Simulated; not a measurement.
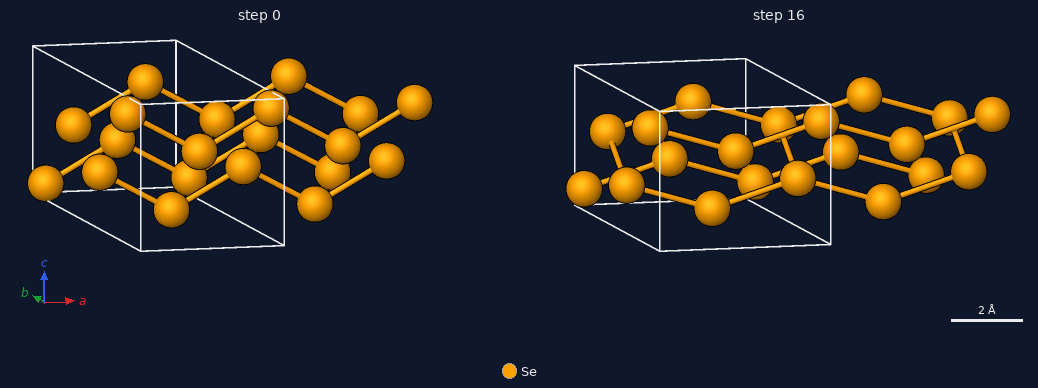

The structure of a crystal of Se (built on the black phosphorus_64 type) before (left) and after (right) a relaxation, at one scale.

A ball-and-stick model of the conventional cell (2 times the calculation's cell), repeated 2 × 1 × 1 with one cell outlined, seen slightly off an axis. Lengths and directions refer to the drawn axes.

Case: black phosphorus type (Cmce, No. 64).

These are results of DFT PBEsol, scalar-relativistic, plane waves, PAW, not measurements. Settings: plane-wave cutoff 420 eV; k-point mesh 12 × 12 × 12; occupations gaussian; smearing width 0.1 eV; no spin polarisation; cell and atoms relaxed; force threshold 0.01 eV/Å; at most 80 steps.

**Summarise the run.**

The energy falls by 172 meV per atom in 14 accepted moves (16 points after the start). Largest force component: 0.045 eV/Å at the start, 0.00029 eV/Å at the end. Pressure: 0.28 GPa at the start and 0.01 GPa at the end. At 2 points the geometry stayed and the basis and grid were re-selected for the new cell (energy shift of 1.3 meV per atom at most each time). The largest moves relative to the cell, 0.19 Å, are those of Se atoms. Cell: a 4.227 → 5.040 Å (+19.3 %), b 11.777 → 9.275 Å (−21.2 %), c 4.221 → 4.020 Å (−4.8 %). Volume −10.6 %. Near-neighbour distances that change, for instance: Se–Se 3.002 → 2.429 Å, Se–Se 3.702 → 3.249 Å, Se–Se 2.410 → 2.633 Å. New near contacts form: Se–Se (3.00 → 2.43 Å). Among the angles between lasting bonds that change: Se–Se–Se 122.5° → 146.3°. The space group stays Cmce (No. 64). The run took about 21 core-minutes on a shared host.
